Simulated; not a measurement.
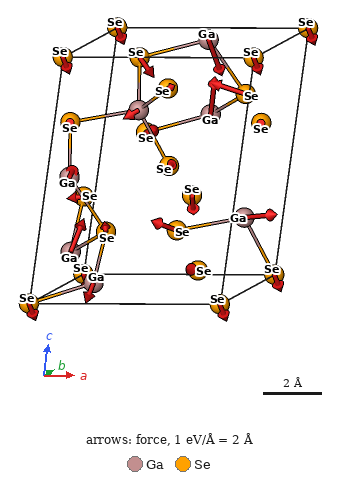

Starting geometry of crystalline Ga$_{7}$Se$_{12}$ (a generated structure, set up in P1) (coarse preliminary run) with the computed forces as red arrows. Style: ball-and-stick. Shown: the cell of the calculation (origin shifted), from a free direction.

Case: 1 of 8 Ga atoms taken out at random.

All numbers below come from DFT PBEsol, scalar-relativistic, plane waves, PAW. Set-up: plane-wave cutoff 420 eV; k-point mesh 2 × 2 × 2; occupations gaussian; smearing width 0.1 eV; mesh shifted by (0.5, 0.5, 0.5); no spin polarisation; cell and atoms relaxed; force threshold 0.04 eV/Å; at most 50 steps.

### Is this structure relaxed? If not, where do the atoms go?

It isn't relaxed: the largest force vector, on a Ga atom, is 0.90 eV/Å. The final displacements have little in common with the starting forces (cosine between the two patterns 0.23). The atom that moves furthest relative to the cell is a Se atom (0.96 Å along [1 1 1]). By element the largest moves are Se 0.96 Å, Ga 0.16 Å. Cell: a 6.648 → 6.649 Å (0.0 %), b 8.649 → 8.364 Å (−3.3 %), c 8.649 → 8.608 Å (−0.5 %), α 84.7° → 85.6°, β 82.2° → 83.1°, γ 82.2° → 83.8°. Volume −3.1 %. Among the contacts that change: Se–Se 4.146 → 2.395 Å, Ga–Se 2.484 → 2.376 Å, Ga–Se 2.342 → 2.447 Å, Ga–Se 2.404 → 2.474 Å. New near contacts form: Se–Se (4.15 → 2.40 Å). Among the angles between lasting bonds that change: Se–Ga–Se 110.5° → 124.5°, Se–Ga–Se 112.2° → 99.8°, Se–Ga–Se 114.1° → 102.0°. The space group stays P1 (No. 1). The energy falls by 73.9 meV per atom in 8 accepted moves (10 points after the start). Largest force component: 0.87 eV/Å at the start, 0.027 eV/Å at the end. Pressure: −1.06 GPa at the start and 0.01 GPa at the end. The line search rejected the trial step at point 8 of the run, counted from 0. The SCF was repeated once at an unchanged geometry on a basis and grid sized afresh for the cell, which shifted the energy by 0.1 meV per atom at most.

Limits of the set-up: the k-point mesh may be coarse for a cell with partly filled bands.

The PBEsol cell relaxation behind this (19 atoms in its input) took 5.3 min of wall time on 4 threads of AMD EPYC 7R43 (Zen 3), with a peak memory of 1.8 GiB. Command: `dft run input.yaml --threads 4 --pin off --max-ram 9216MiB --backend cpu --events-out ev --progress --plain --runs-dir out`. The host was shared, so the time is rough. The program was a development build.
